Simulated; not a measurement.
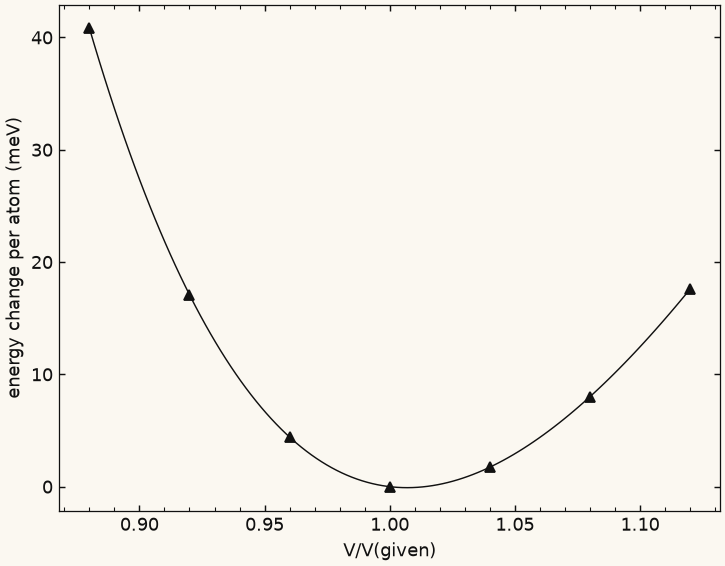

Plotted: energy change per atom against V/V(given) for Cd, space group Pm-3m (No. 221).

The given structure:
```
CELL_PARAMETERS angstrom
3.06685 0.00000 0.00000
0.00000 3.06685 0.00000
0.00000 0.00000 3.06685
ATOMIC_POSITIONS crystal
Cd 0.00000 0.00000 0.00000
```

How it was computed, with an electronic-structure code: plane-wave DFT, scalar-relativistic PAW made under PBE with cores redone for the functional, no dispersion; the given relaxed cell is scaled uniformly, energy at zero smearing counts from the unscaled cell, pressure at the given Fermi-Dirac smearing is positive in compression. Level: RPBE, no spin polarisation.

wave cutoff 420 eV; smearing width 0.1 eV; k mesh 12×12×12.

V(given) is 28.85 Å³/atom.

**Give the fitted equation-of-state parameters.**

A third-order Birch–Murnaghan fit gives V0 = 29.05 Å³/atom, B0 = 20.3 GPa.

Timing: 7 timed runs behind this (RPBE equation of state) took 0.85 to 1.1 s of wall time each (median 1 s), on 2 threads (processor not recorded). The program was a development build.
